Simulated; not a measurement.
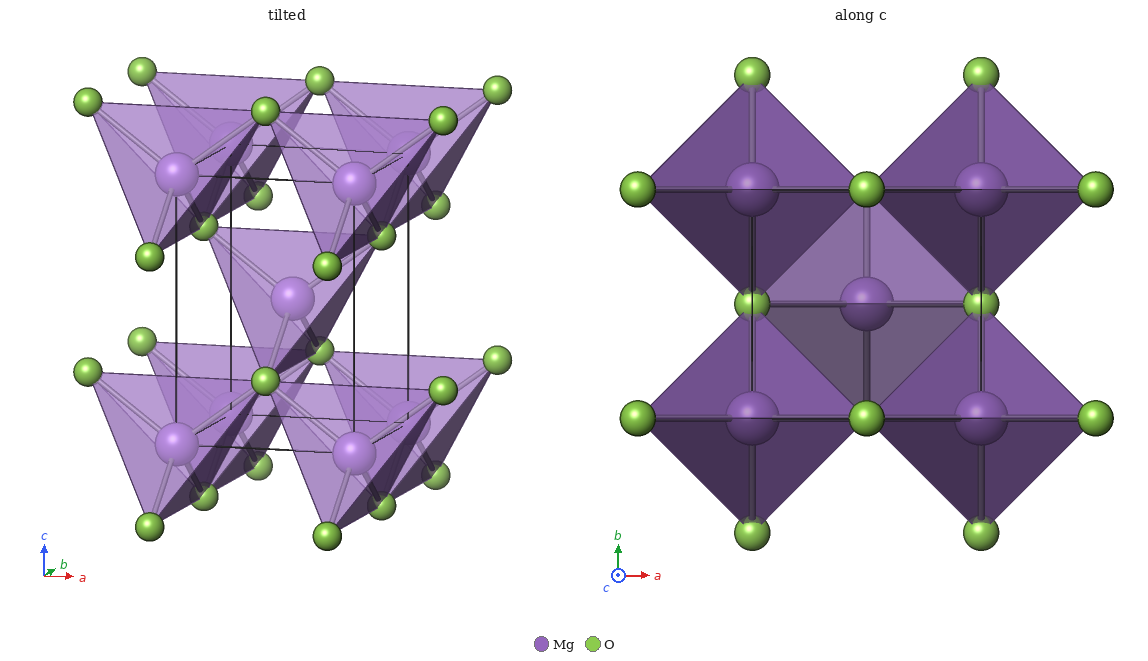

Drawn in the polyhedral manner and seen slightly off an axis and along the c axis. Atoms at the boundary of the conventional unit cell (the box) are drawn once for each face, edge or corner they touch. A few atoms beyond the faces are included.

MgO, space group I-4m2 (No. 119), a = 3.169 Å, b = 3.169 Å, c = 4.676 Å, α = 90.00°, β = 90.00°, γ = 90.00°. Starting structure: a structure type filled with these elements by a generator (whether the compound takes this form wasn't checked). The cell was then strained or its atoms displaced on purpose. It was the input of a calculation with the program.

This one geometry was computed with an electronic-structure code (DFT, plane waves, PAW) at three levels of theory: r2SCAN, HSE06 and PBE. It was relaxed with r2SCAN and then strained.

> Which level gives the highest pressure at this volume, and what does that say about its equilibrium volume?

Highest: PBE (5.4 GPa), which points to the largest equilibrium volume. Lowest, with the smallest volume: r2SCAN (1.5 GPa) and HSE06 (1.5 GPa). Levels within 0.5 GPa of each other can't be told apart.

> How does the band gap change with the level of theory?

PBE: a gap of 3.68 eV, indirect; r2SCAN: a gap of 4.36 eV, indirect; HSE06: a gap of 5.30 eV, indirect, though the smallest direct gap is only 9 meV larger.

> Collect the results in a table.

| level | cutoff (eV) | k-mesh of the run's cell | gap (eV) | pressure (GPa) |
| --- | --- | --- | --- | --- |
| r2SCAN | 500 | 10×10×10 | 4.36 | 1.5 |
| HSE06 | 420 | 6×6×6 | 5.30 | 1.5 |
| PBE | 420 | 10×10×10 | 3.68 | 5.4 |

Gaps are taken on the k-mesh, the band path or extra points of each run.

Wall times with 2 atoms in the input: PBE single point, 6.3 s; r2SCAN single point, 11 s; HSE06 single point, 97 s. They ran on 4 threads (processor not recorded). Launch command: `dft run input.yaml --threads 4 --pin off --max-ram 3686MiB --backend cpu --events-out ev --progress --plain --runs-dir out`. This isn't a like-for-like benchmark. The program was a development build.
